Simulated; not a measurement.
# Band-structure calculation, with input and output: Sr

- system: Sr (P6₃/mmc, 2 atoms in the cell)
- method: DFT, PBEsol, all-electron LAPW, scalar-relativistic, no spin polarisation

It belongs to a series of runs on one base structure; here: volume scaled by 0.45, LAPW. Figures and captions count atoms from 1; the log counts them from 0 in places.

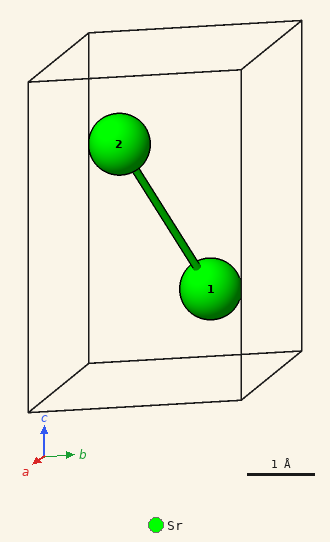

The input geometry (ball-and-stick view of the cell of the calculation, seen slightly off an axis; atoms are numbered from 1 in the order of the input). An atom can appear more than once, as a periodic image. Near neighbours in the periodic cell (some may lie outside the picture): Sr has 12 Sr at 3.16 to 3.28 Å.

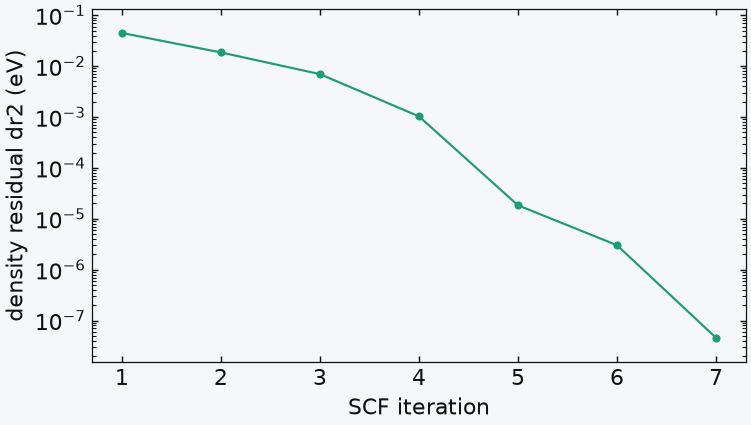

Convergence of the self-consistent field: density residual dr2 against the SCF iteration. The residual falls at every step.

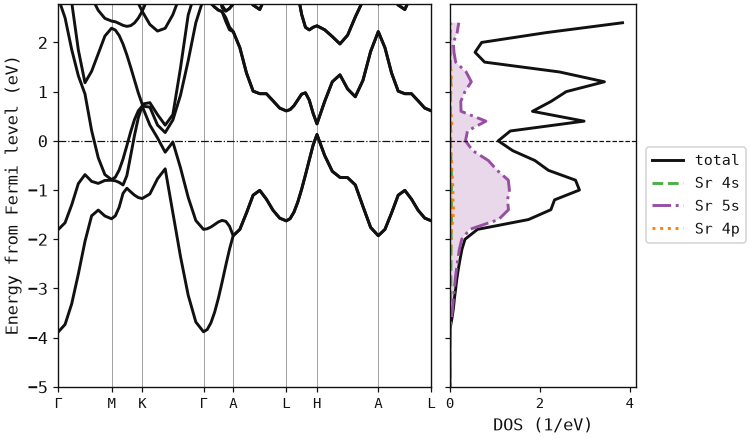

Band structure along Γ–M–K–Γ–A–L–H–A–L and density of states (projected on atomic shells), with energies from the Fermi level. Bands cross the Fermi level: a metal at this level of theory.

The input and output of the run follow.

**Input**
```yaml
crystal:
  lattice:
    - [3.2758500644, 0.0, 0.0]
    - [-1.6379250322, 2.8369693748, 0.0]
    - [0.0, 0.0, 5.0751079862]
  atoms:
    - { symbol: Sr, position: [0.3333333333, 0.6666666667, 0.25] }
    - { symbol: Sr, position: [0.6666666667, 0.3333333333, 0.75] }
kpoints:
  mp_grid: { grid: [12, 12, 6] }
  band_path:
    path:
      - [0.0, 0.0, 0.0]
      - [0.5, 0.0, 0.0]
      - [0.3333333333, 0.3333333333, 0.0]
      - [0.0, 0.0, 0.0]
      - [0.0, 0.0, 0.5]
      - [0.5, 0.0, 0.5]
      - [0.3333333333, 0.3333333333, 0.5]
      - [0.0, 0.0, 0.5]
      - [0.5, 0.0, 0.5]
    npoints: 8
scf:
  occupations: { method: fermi_dirac, width: 0.1 }
hamiltonian:
  xc: pbesol
  pseudopotentials: { kind: all_electron, lapw: { basis_error: 0.001 } }
output:
  forces: true
  stress: true
  eigenvalues: true
  populations: true
  dos: { projected: true, de: 0.2, e_range: [-14, 8] }
```

Launched with:
```bash
dft run input.yaml --threads 1 --pin off --max-ram 2048MiB --backend cpu --events-out ev --progress --plain --runs-dir out
```

**The program's output**
```
Sr: projections on atomic orbitals take those of the free atom 1s2 2s2 2p6 3s2 3p6 3d10 4s2 4p6 5s2, of charge +0.00 (hamiltonian.pseudopotentials.projection_atoms)
LAPW: plane waves up to 6.269 Å⁻¹, error target 1.0e-3 eV per atom; small_component_spin mean_spin; Sr in spheres of 1.582 Å, 26 of its electrons in bands, Dirac shells [] (how accurate: hamiltonian.pseudopotentials.lapw.basis_error, Limitations)
Engine: dft, aarch64-unknown-linux-gnu
Pseudopotentials: kind: all_electron
Pseudopotential: Sr, LAPW, valence charge 26, lapw/all_electron/scalar/gaussian/Sr, Koelling and Harmon's equation, gaussian nucleus
Functional definition: PBEsol
  exchange = pbesol_x
  correlation = pbesol_c
Crystal: 2 atoms, lattice volume = 47.165 Å³
Basis set: ecut = 149.7489501370019 eV, 197 PW (Γ), exchange–correlation at level 2
Bands: 32, of which v1, the nominal top of the filled ones, is band 26 counted from 1 (25 counted from 0)
Symmetry: 24 space group operations
Space group: P63/mmc (ITA 194), of the structure as read, at distance tolerance 3.6e-5 Å
k-points: 76 of 864
Non-local potential: Sr, projectors of the file, none
Initial density: superposition of atomic densities (chi_scale 0.1, normalization cell)
Initial wavefunctions: plane waves of lowest kinetic energy (no species holds an atomic orbital)
Functional: x = pbesol(κ = 0.804, μ = 0.12345679012345678), c = pbesol(β = 0.046)
iter 1 solved again at ethr=8.63e-5 eV; its pass at ethr=1.00e-1 eV (dr2=4.49e-2 eV) is discarded
SCF iter   1: F=—  HF=-172931.258118 eV  |F-HF|=—  |Δ(HF+E_count)|=         —  Δρ=8.09e-3  dr2=4.49e-2  ethr=8.63e-5  ⟨swp⟩=3.1  Hψ=14849  notcnv=0
preconditioner: auto → Kerker (q_TF=auto, 2.773 Å⁻¹)  [metal: Δε(μ)=0.032 eV  Ē_g=16.089 eV  σ=0.100 eV  W_gap=0.08  n_scr=22 (ndim 8)  ℏωp=21.6 eV  f_vac=0.000  D(μ)=1.17/eV (n_scr^D=2)]
SCF iter   2: F=—  HF=-172931.171666 eV  |F-HF|=—  |Δ(HF+E_count)|=   8.65e-2  Δρ=5.11e-3  dr2=1.86e-2  ethr=8.63e-5  ⟨swp⟩=2.0  Hψ=7607  notcnv=0
SCF iter   3: F=—  HF=-172931.165536 eV  |F-HF|=—  |Δ(HF+E_count)|=   6.13e-3  Δρ=3.08e-3  dr2=6.97e-3  ethr=3.58e-5  ⟨swp⟩=2.0  Hψ=7602  notcnv=0
SCF iter   4: F=—  HF=-172931.164523 eV  |F-HF|=—  |Δ(HF+E_count)|=         —  Δρ=1.15e-3  dr2=1.03e-3  ethr=1.34e-5  ⟨swp⟩=2.0  Hψ=7600  notcnv=0
the basis was enlarged: its passes take 96.6 KiB over the memory plan, 1 of 1 planned eigensolver slots
iter 5 solved again at ethr=3.54e-8 eV; its pass at ethr=1.98e-6 eV (dr2=1.84e-5 eV) is discarded
SCF iter   5: F=—  HF=-172931.164271 eV  |F-HF|=—  |Δ(HF+E_count)|=   2.52e-4  Δρ=1.83e-4  dr2=1.84e-5  ethr=3.54e-8  ⟨swp⟩=2.0  Hψ=12643  notcnv=0
SCF iter   6: F=—  HF=-172931.164272 eV  |F-HF|=—  |Δ(HF+E_count)|=   1.59e-6  Δρ=6.86e-5  dr2=3.02e-6  ethr=3.54e-8  ⟨swp⟩=2.0  Hψ=7602  notcnv=0
SCF iter   7: F=-172931.164272 eV  HF=-172931.164272 eV  |F-HF|=1.03e-8  |Δ(HF+E_count)|=   2.62e-7  Δρ=9.00e-6  dr2=4.58e-8  ethr=5.81e-9  ⟨swp⟩=2.0  Hψ=7602  notcnv=0
SCF 1 converged in 7 iterations: F = -172931.164272 eV  dr2 = 4.58e-8
NSCF: frozen V_eff on 65 k-points
SCF converged after 7 iterations
Free energy (F): -172931.164272 eV
Harris-Foulkes:  -172931.164272 eV  (|F-HF|=1.03e-8)
Internal energy: -172931.120736 eV  (E = F + TS)
E sigma→0 (E₀):  -172931.142504 eV
Entropy (-TS):   -0.043537 eV (-21.768 meV/atom)
Fermi energy:    15.610857 eV
--- Per-component energies (eV) ---
  E_band       = -4982.363835
  E_kinetic    = 178070.587638
  E_xc         = -5628.595499
  E_electrostatic = -345373.112874  (all electrons and nuclei)
  E_smearing   = -0.043537  (= −TS)
  E_closure    = 0.000000  (closes the sum)
  E_atoms      = -172930.601498  (free atoms, spherical and without spin; not in F)
  Σ components = -172931.164272   (vs F -172931.164272, Δ=0.00e0)
  Basis errors (estimates in eV, not in F): energy 3.0e-4 per atom: plane waves 2.7e-4 (1.4e-4 summed), levels above the bands 7.8e-21, relativity 4.6e-9, radial functions 3.3e-5, core shells 2.2e-7; eigenvalues (radial functions only) 1.1e-6; not estimated: angular momenta, meshes, grids; target (lapw.basis_error) 1.0e-3; muffin-tin radii Sr 1.582 Å
--- Forces (eV/Å), atoms counted from 1 ---
  atom   1  Sr     0.00000000    -0.00000000     0.00000000
  atom   2  Sr    -0.00000000     0.00000000     0.00000000
  max |Σ_I F_I| component: 0.00e0 eV/Å
--- Stress (GPa, compression-positive) ---
       27.940472       0.000000       0.000000
        0.000000      27.940472       0.000000
        0.000000       0.000000      27.903282
  P = ⅓ Tr σ = 27.9281 GPa (279.281 kbar)
--- Band table (eV; the first three rows and the last of 76) ---
  k-point 0: bands = ["-234.2279", "-234.2279", "-234.2279", "-234.2279", "-234.2247", "-234.2247", "-106.4202", "-106.4202", "-106.4202", "-106.4202", "-106.4183", "-106.4183", "-106.4180", "-106.4180", "-106.4180", "-106.4180", "-20.0852", "-19.5386", "-3.4594", "-1.2713", "-1.2713", "-0.8884", "-0.8884", "-0.7557", "11.7293", "13.8109", "18.5052", "18.5052", "19.2500", "19.6121", "19.6880", "19.6880"]
  k-point 1: bands = ["-234.2279", "-234.2279", "-234.2279", "-234.2279", "-234.2247", "-234.2247", "-106.4202", "-106.4202", "-106.4202", "-106.4202", "-106.4183", "-106.4183", "-106.4180", "-106.4180", "-106.4180", "-106.4180", "-20.0508", "-19.5777", "-3.3034", "-1.2463", "-1.2463", "-0.9741", "-0.9147", "-0.9147", "12.0483", "13.8919", "18.3536", "18.3536", "18.9559", "19.1249", "19.3840", "19.3840"]
  k-point 2: bands = ["-234.2279", "-234.2279", "-234.2279", "-234.2279", "-234.2247", "-234.2247", "-106.4202", "-106.4202", "-106.4202", "-106.4202", "-106.4183", "-106.4183", "-106.4180", "-106.4180", "-106.4180", "-106.4180", "-19.9555", "-19.6827", "-2.8644", "-1.5329", "-1.1776", "-1.1776", "-0.9862", "-0.9862", "12.8492", "13.9944", "18.2150", "18.2376", "18.2376", "18.2789", "18.8241", "18.8241"]
  k-point 75: bands = ["-234.2279", "-234.2279", "-234.2279", "-234.2279", "-234.2247", "-234.2247", "-106.4202", "-106.4202", "-106.4202", "-106.4202", "-106.4183", "-106.4183", "-106.4180", "-106.4180", "-106.4180", "-106.4180", "-19.5245", "-19.5245", "-2.9350", "-2.9350", "-2.3017", "-2.3017", "-1.1637", "-1.1637", "15.7385", "15.7385", "15.9557", "15.9557", "17.9482", "17.9482", "20.2001", "20.2001"]
--- Löwdin populations: 2 sites ---
  site symbol       q [e]
     0     Sr     37.1396
     1     Sr     37.1396
  spilling = 0.022642 (of n_electrons = 76.000000)
```

**Summary**

- outcome: converged
- space group (tolerance 0.01 Å): P6₃/mmc (194)
- electrons in bands: 52
- free energy: −172931.1643 eV
- Fermi energy: 15.611 eV
- pressure: 27.93 GPa
- electronic character: metal
- largest force (length of the vector): under 0.001 eV/Å
- hardware: 1 thread of Arm Neoverse V1, 112 GiB of memory available, shared host
- wall time: 22 s
- peak memory: 0.32 GiB

**Remarks**

The cell is under a pressure of 28 GPa at this level, so it is not at its volume of zero pressure.
